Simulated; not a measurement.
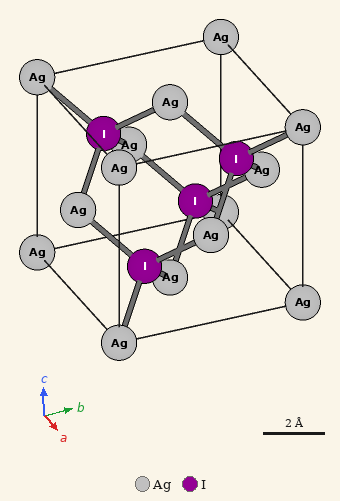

Lattice vibrations of solid AgI (a generated structure), space group F-43m (No. 216), at the zone centre. The picture is a ball-and-stick view of the conventional cell (4 times the calculation's cell), seen from a free direction. Lengths and directions refer to the drawn axes.

All numbers below come from an electronic-structure code, DFT PBE, scalar-relativistic, plane waves, PAW. (plane-wave cutoff 420 eV; k-point mesh 6 × 6 × 6; occupations fixed; no spin polarisation)

Frequencies are those without the non-analytic (LO–TO) term.

Q: Give the spectrum at this point.

A: The calculation's cell holds 2 atoms, so there are 3 optical modes, in 1 level. The optical modes span T₂. No level is unstable.

```csv
level,symmetry,frequency (cm⁻¹),activity
1,T₂,90,infrared- and Raman-active
```

The modes drawn as arrows (one member of each degenerate set):

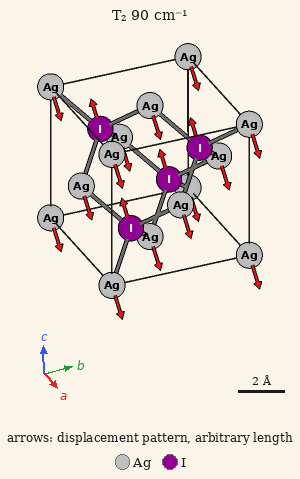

Timing: the PBE phonon run behind this took 18 min on one thread of Intel Xeon at 2.5 GHz (Skylake/Cascade Lake), with a peak memory of 1.1 GiB. The host was shared with other jobs. The program was a development build.
